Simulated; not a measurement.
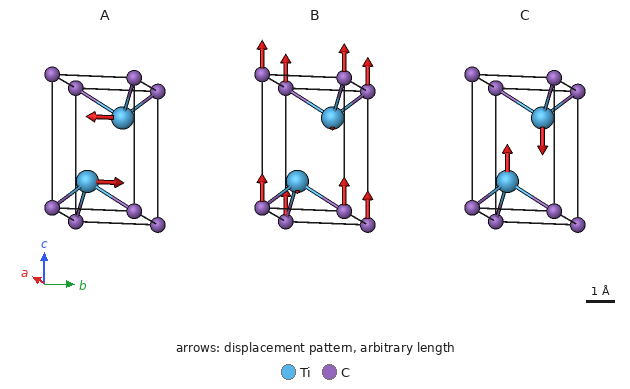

Modes of a crystal of Ti$_{2}$C (a generated structure), space group P-3m1 (No. 164), at the zone centre (one member of each degenerate set). Displacements are drawn as red arrows; their common scale and sign are arbitrary. A ball-and-stick model of the cell of the calculation, seen from a free direction.

The calculation used DFT PBE+D3(BJ), scalar-relativistic, plane waves, PAW.

The frequencies depend somewhat on the k-mesh and the smearing.

**Give the symmetry species and the selection rules of each.**

A is E_g, Raman-active by symmetry (249 cm⁻¹). B is A₂u, infrared-active by symmetry (579 cm⁻¹). C is A₁g, Raman-active by symmetry (336 cm⁻¹). The crystal has a centre of inversion, so no mode is both. In a metal the free carriers screen the infrared response.

Timing: the PBE+D3(BJ) phonon run behind this took 5.5 min of wall time on one thread of Arm Neoverse V1, with a peak memory of 2 GiB. The host was shared, and the program was a development build.
